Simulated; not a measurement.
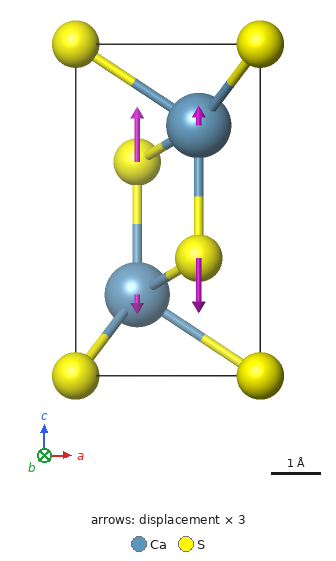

A relaxation of crystalline Ca$_{2}$S$_{3}$ (built on the A-type sesquioxide_164 type) (coarse preliminary run). The starting structure is drawn; purple arrows show the displacements (the part carried along by the change of the cell is left out), magnified 3 times.

A ball-and-stick model of the cell of the calculation, seen along the b axis.

Case: A-type sesquioxide type (P-3m1, No. 164).

All numbers below come from an electronic-structure code, DFT PBE, scalar-relativistic, plane waves, PAW.

Input file:
```yaml
crystal:
  lattice:
    - [4.4270677623, 0.0, 0.0]
    - [-2.2135338811, 3.8339531464, 0.0]
    - [0.0, 0.0, 6.8877983205]
  atoms:
    - { symbol: Ca, position: [0.3333333333, 0.6666666667, 0.245] }
    - { symbol: Ca, position: [0.6666666667, 0.3333333333, 0.755] }
    - { symbol: S, position: [0.0, 0.0, 0.0] }
    - { symbol: S, position: [0.3333333333, 0.6666666667, 0.645] }
    - { symbol: S, position: [0.6666666667, 0.3333333333, 0.355] }
basis:
  ecutwfc: 420
kpoints:
  mp_grid: { grid: [6, 6, 4] }
hamiltonian:
  xc: pbe
scf:
  occupations: { method: gaussian, width: 0.1 }
  lower_state_search: "off"
output:
  forces: true
  stress: true
  eigenvalues: true
relax:
  adjacent_minimum: "off"
  f_tol: 0.04
  max_steps: 70
  cell: { stress_tol: 0.4 }
```

Launched with:
```bash
dft run input.yaml --threads 1 --pin off --max-ram 2560MiB --backend cpu --events-out ev --progress --plain --runs-dir out
```

Q: Which element moves most?

A: Sulfur: up to 0.38 Å, against 0.14 Å for calcium.

Q: Describe the change and its energy.

A: After 8 accepted moves (10 points after the start) the energy has fallen by 75.6 meV per atom. The largest force component goes from 0.92 to 0.019 eV/Å. Pressure: 3.42 GPa at the start and −0.05 GPa at the end. The line search rejected the trial step at point 8 of the run, counted from 0. The SCF was repeated once at an unchanged geometry on a basis and grid sized afresh for the cell, which shifted the energy by 0.4 meV per atom at most. The largest moves relative to the cell, 0.38 Å, are those of S4 and S5. S4 goes along +c. Largest moves by element: S 0.38 Å, Ca 0.14 Å. The volume changes by +1.8 %, with a = b 4.427 → 4.898 Å (+10.6 %), c 6.888 → 5.730 Å (−16.8 %). Near-neighbour distances that change, for instance: Ca1–S4 4.133 → 2.917 Å, Ca1–S5 2.666 → 2.854 Å, Ca1–S4 (another image) 2.755 → 2.813 Å, Ca1–S3 3.063 → 3.098 Å. New near contacts form: Ca1–S4 (4.13 → 2.92 Å), Ca2–S5 (4.13 → 2.92 Å). Among the angles between lasting bonds that change: Ca1–S3–Ca1 92.6° → 104.5°, Ca1–S3–Ca2 87.4° → 75.5°, Ca1–S4–Ca2 106.5° → 97.8°. The space group stays P-3m1 (No. 164).

Cost: the PBE cell relaxation behind this (5 atoms in its input) took 25 s on one thread of Intel Xeon 6975P-C (Granite Rapids), with a peak memory of 0.45 GiB. The host was shared, so the time is rough. The program was a development build.
